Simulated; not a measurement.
```
CELL_PARAMETERS angstrom
3.61145 0.00000 3.61145
-3.61145 3.61145 0.00000
-14.44579 -14.44579 14.44579
ATOMIC_POSITIONS crystal
Tm 0.00000 0.00000 0.00000
Tm 0.66667 0.33333 0.33333
Tm 0.33333 0.66667 0.66667
Br 0.33333 0.66667 0.29167
Br 0.00000 0.00000 0.62500
Br 0.66667 0.33333 0.95833
Br 0.66667 0.33333 0.20833
Br 0.33333 0.66667 0.54167
Br 0.00000 0.00000 0.87500
Tm 0.33333 0.66667 0.16667
Tm 0.00000 0.00000 0.50000
Tm 0.66667 0.33333 0.83333
Br 0.00000 0.00000 0.12500
Br 0.66667 0.33333 0.45833
Br 0.33333 0.66667 0.79167
Br 0.33333 0.66667 0.04167
Br 0.00000 0.00000 0.37500
Br 0.66667 0.33333 0.70833
```

Space group Fm-3m (the run itself found R-3m); started from the fluorite prototype, which need not be the ambient phase; the SCF solution may not be the lowest one; Hubbard U of 6 eV on Tm f only; spin-polarised.

Theory: DFT PBE+U, scalar-relativistic, plane waves, PAW.

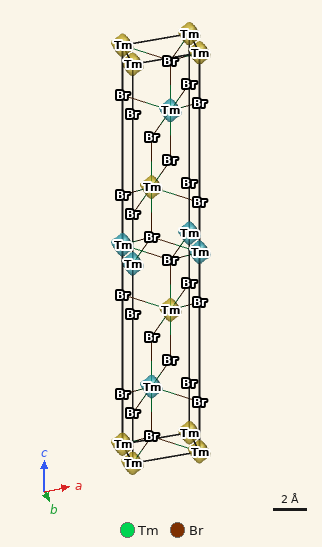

TmBr$_{2}$. Isosurfaces of the spin density at +0.2 (yellow) and −0.2 e/Å³ (cyan), seen at an oblique angle. Sticks mark near contacts.

Core electrons are frozen (PAW), and the valence fields are smoothed inside the atomic spheres.

Which atoms carry the moments, and with what signs?

Answer. The largest spin moments sit on Tm: +1.0 μB (×3) and −1.0 μB (×3) in one cell of 18 atoms: antiferromagnetic in this solution, which needn't be the ground state, with some nearest magnetic neighbours parallel and some opposed. The cell of the calculation (6 atoms) carries 0.0 μB of net spin moment.

Time and hardware: the run behind this (6 atoms in its input, 2 SCF iterations) needed 9.6 s of wall time on 2 threads of Arm Neoverse V2, with a peak memory of 0.67 GiB. The command was `dft run input.yaml --threads 2 --pin off --max-ram 2662MiB --backend cpu --events-out ev --progress --plain --runs-dir out`. The host was shared, so the time is rough. The program was a development build.
